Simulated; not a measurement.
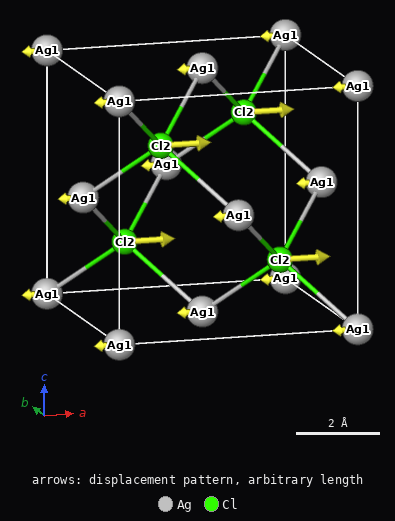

One vibrational mode of a crystal of AgCl (a generated structure) at the zone centre. The yellow arrows give the relative displacements of the atoms. A ball-and-stick model of the conventional cell (4 times the calculation's cell), seen slightly off an axis. Lengths and directions refer to the drawn axes.

Level of theory: DFT PBE, scalar-relativistic, plane waves, PAW. Set-up: plane-wave cutoff 420 eV; k-point mesh 10 × 10 × 10; occupations fixed; no spin polarisation.

Frequencies are those without the non-analytic (LO–TO) term.

Describe the mode and give its frequency.

Answer. This is the T₂ mode (triply degenerate; one member of the set is drawn) at 119 cm⁻¹, the only optical level, infrared- and Raman-active by symmetry. The Cl sublattice moves against the Ag sublattice, along a; the kinetic energy is shared as Cl 75 %, Ag 25 %.

The PBE phonon run behind this needed 3.9 min (wall time) on one thread of Arm Neoverse V1, with a peak memory of 1.1 GiB. The host was shared, so the time is rough. The program was a development build.
